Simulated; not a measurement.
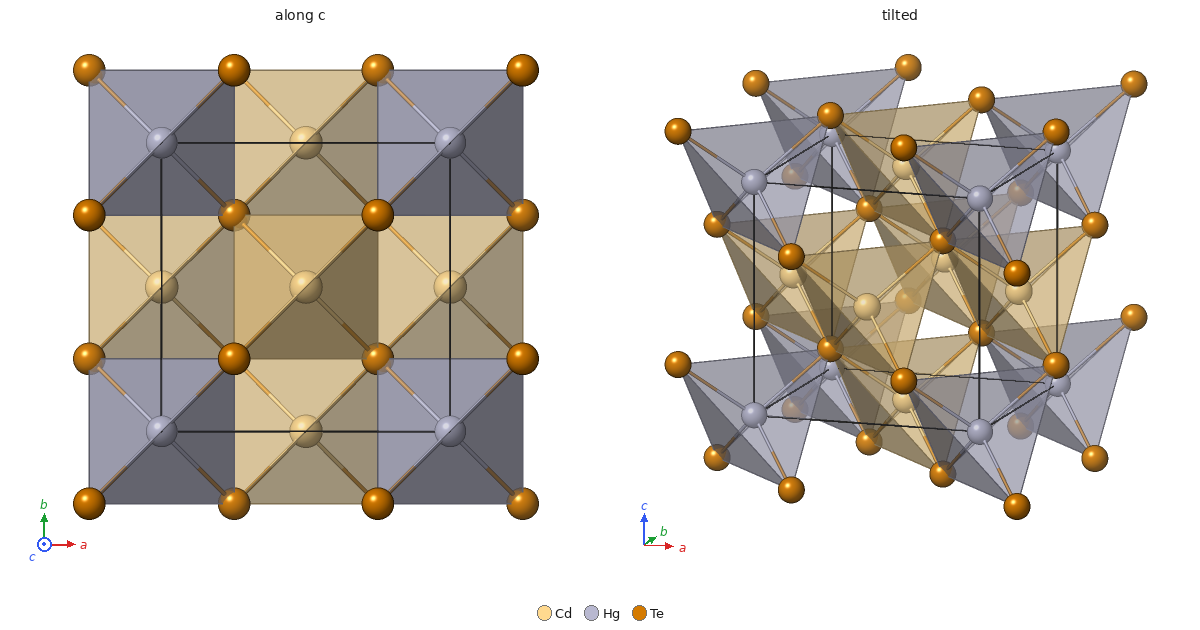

This polyhedral model is shown along the c axis and slightly off an axis. The frame is the conventional unit cell; atoms at its boundary are shown with their periodic copies. Some neighbours outside the box are added.

Cd3HgTe4, space group P-43m (No. 215), a = 6.63 Å, b = 6.63 Å, c = 6.63 Å, α = 90.00°, β = 90.00°, γ = 90.00°.

Results below were computed with DFT PBE, scalar-relativistic, plane waves, PAW; the settings were wavefunction cutoff 420 eV, k-mesh 6×6×6, Gaussian smearing of 0.01 eV, no spin polarisation.

Predict the gap.

Answer. A semiconductor at this level, with a gap of 0.19 eV on the k-mesh (the true edges may lie between mesh points, so the gap can be somewhat smaller).

The structure comes from a structure type filled with these elements by a generator (whether the compound takes this form wasn't checked). The atoms were relaxed in a fixed cell with DFT PBE, scalar-relativistic, plane waves, PAW.

Time and hardware: the PBE elastic-constant run behind this (8 atoms in its input) took 3 min (wall time) on 4 threads of AMD EPYC 9R45 (Zen 5), with a peak memory of 1.7 GiB. The host was shared with other jobs. The program was a development build.
